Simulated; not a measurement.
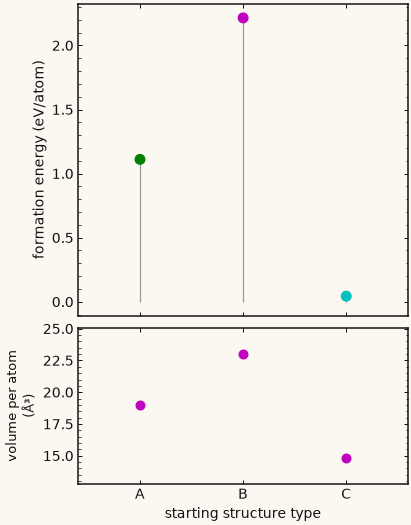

The plot gives the computed formation energy of each starting structure type, with the volume per atom below, for SiMo₃. The labels are replaced by letters. In alphabetical order the cases are: Cu3Au (L1_2); Li3N type; ReO3 type.

How it was computed, with an electronic-structure code: a formula put on the sites of a structure type, uncorrected energy per atom over the elements' standard states (H N O F Cl as gases), plane-wave PAW DFT, cell and atoms relaxed at 0 K and 0 GPa, spin start parallel or as listed, metals to 4 meV/atom. Level: r2SCAN, no spin polarisation.

wave cutoff 500 eV.

The names give the starting types; a cell can relax into another structure.

Q: Which letter stands for which starting structure type?

A: A: Li3N type (1.111 eV/atom); B: ReO3 type (2.215 eV/atom); C: Cu3Au (L1_2) (0.044 eV/atom).

Time and hardware: 3 timed runs behind this (r2SCAN cell relaxation; inputs of 4 atoms) took 52 to 93 s of wall time each, on one thread of Arm Neoverse V2. The hosts were shared, so the times are rough. The program was a development build.
